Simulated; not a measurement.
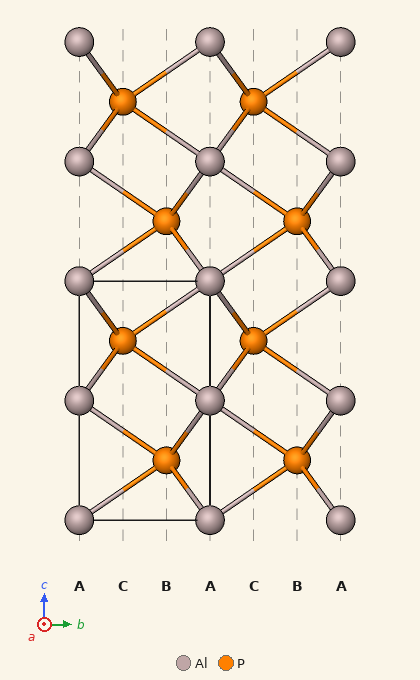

The picture looks along a close-packed row of the hexagonal mesh; c points upwards. The dashed lines mark the three columns A (0, 0), B (1/3, 2/3) and C (2/3, 1/3). The sequence starts with the first layer at or above the cell's origin.

The compound is AlP, taken as the input geometry of an electronic-structure calculation (not necessarily at equilibrium); the starting structure was generated, so it need not be a known form of this composition.

List the layers of one repeat.

Al(A) – P(B) – Al(A) – P(C) (four layers in 5.70 Å).

How are the P layers alone stacked?

P layers alone: BC, the hexagonal close-packed type.

Which positions between or in the P layers do the other atoms fill?

Al: two octahedral sites in each hexagonal cell.

Heights of the layers:

```csv
layer,atoms (column),height (Å),to next (Å)
1,Al(A),0.00,1.43
2,P(B),1.43,1.43
3,Al(A),2.85,1.43
4,P(C),4.28,1.43
```

Run time: a run of the HSE06 single point behind this (4 atoms in its input) took 13 s of wall time on 4 threads of Arm Neoverse N1, with a peak memory of 0.81 GiB. The host was shared with other jobs. The program was a development build.
